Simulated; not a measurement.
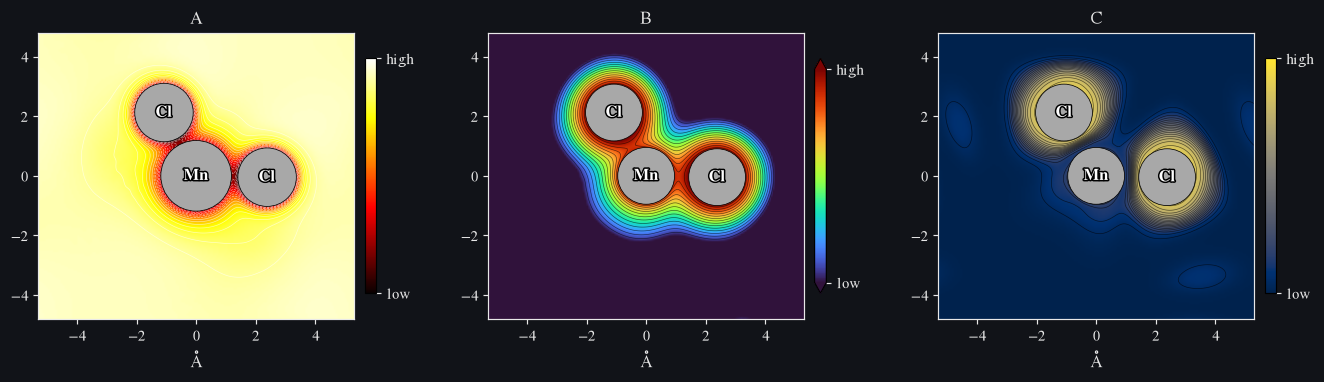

MnCl2: 3 fields on the (111) plane of the conventional cell, with unlabelled colour scales. Grey discs cover the atomic cores.

Space group P4₂/mmc; a generated structure, not necessarily the stable one; the SCF solution may not be the lowest one; the program warned that another magnetic order may lie lower; spin-polarised.

The calculation used DFT PBE, scalar-relativistic, plane waves, PAW.

**The panels show electron localisation function, electrostatic potential energy of an electron and valence pseudo-density in some order. Assign them.**

Panel A: electrostatic potential energy of an electron (low next to the atoms, rising into the space between them). Panel B: valence pseudo-density. Panel C: electron localisation function. From the grid: Mn–Cl (2.38 Å): the density is about 0.46 e/Å³ at the midpoint; the ELF peaks at about 0.85 in the valence shell of Cl, 0.8 Å from its nucleus, and is about 0.40 at the midpoint.

Timing: the PBE cell relaxation behind this (6 atoms in its input) took 4.6 min of wall time on one thread of Arm Neoverse V1, with a peak memory of 0.78 GiB. The host was shared, so the time is rough. The program was a development build.
